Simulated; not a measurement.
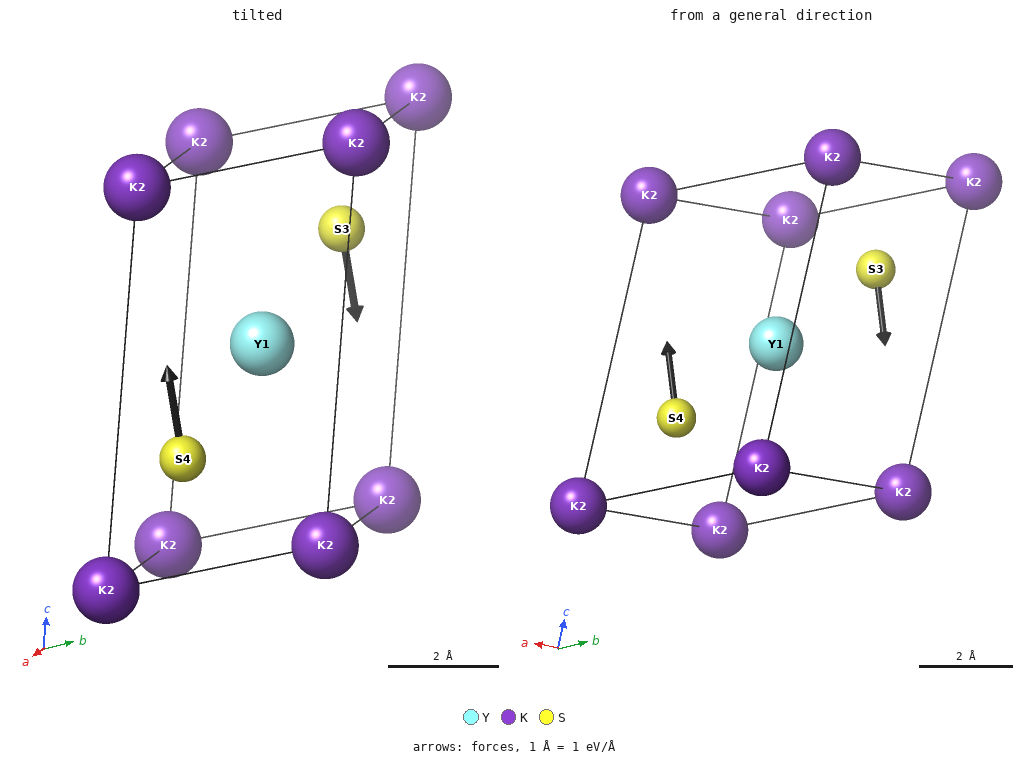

We look at a spheres-only model of the crystal slightly off an axis and from a general direction. The simulation cell is outlined; an atom on or near a face, edge or corner is repeated at each equivalent position. The arrows are the computed forces on the atoms.

System: KYS2. Method: DFT, PAW plane waves, r2SCAN; a basis cut at 500 eV, k-points on a 7×7×7 grid, cold smearing of 0.045 eV, no spin polarisation.

Judging by the arrows, is the geometry relaxed?

No. The atoms still feel forces of up to about 1.4 eV/Å, far above a usual threshold of 0.01 to 0.03 eV/Å.

Identify the atom with the maximum force.

S3 and S4, about 1.4 eV/Å.

Provenance: a generated cell, made by putting these elements into a known structure type (the compound may or may not exist in this form); not relaxed. A calculation with the program used it as input.

Run time: the run behind this (4 atoms in its input) took 47 s on one thread (processor not recorded). The program was a development build.
